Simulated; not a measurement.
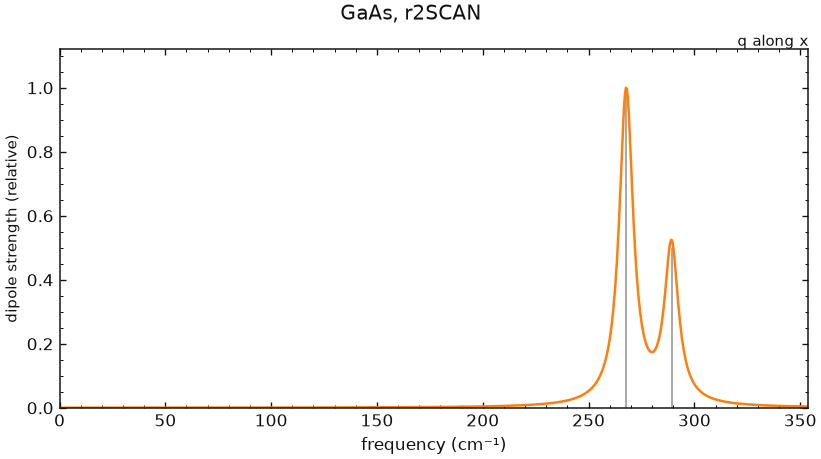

**Figure.** Polar optical modes, transverse and longitudinal, approaching the zone centre along x for GaAs, space group F-43m (No. 216) (cell built by us, not taken from a database). Lines are broadened by Lorentzians of 8 cm⁻¹ full width; the spectrum is scaled to its strongest line.

The transverse (TO, twofold) lines lie at 267.8 and the longitudinal (LO) ones at 289.2 cm⁻¹, the same along x, y and z by the cubic symmetry.

Method: optical phonons of an insulator on the approach to the zone centre along x, y and z with the field of polar modes, imaginary frequencies are negative; plane waves with PAW datasets. Level: r2SCAN, no spin polarisation.

wave cutoff 500 eV; k mesh 8×8×8; occupations fixed; pressure 0.6 GPa.

Starting cell:
```
Ga As
1.0
     0.00000    2.82590    2.82590
     2.82590    0.00000    2.82590
     2.82590    2.82590    0.00000
Ga As
1 1
Direct
  0.00000 0.00000 0.00000
  0.25000 0.25000 0.25000
```

Keep in mind: response not fully shown to be converged on the k mesh.

Input file:
```
crystal:
  lattice:
    - [0.0, 2.8259, 2.8259]
    - [2.8259, 0.0, 2.8259]
    - [2.8259, 2.8259, 0.0]
  atoms:
    - { symbol: Ga, position: [0.0, 0.0, 0.0] }
    - { symbol: As, position: [0.25, 0.25, 0.25] }
basis:
  ecutwfc: 500
kpoints:
  mp_grid: { grid: [8, 8, 8] }
hamiltonian:
  xc: r2scan
scf:
  occupations: { method: fixed }
output:
  eigenvalues: true
phonons:
  method: dfpt
  dielectric: true
  rigid_motions: translations
  eigenvectors: true
```

Launched with:
```bash
dft run input.yaml --threads 1 --pin off --max-ram 4096MiB --backend cpu --events-out ev --progress --plain --runs-dir out
```

Time and hardware: the r2SCAN phonon run behind this needed 3.4 min on one thread of Intel Xeon at 2.3 GHz. The host was shared, so the time is rough. The program was a development build.
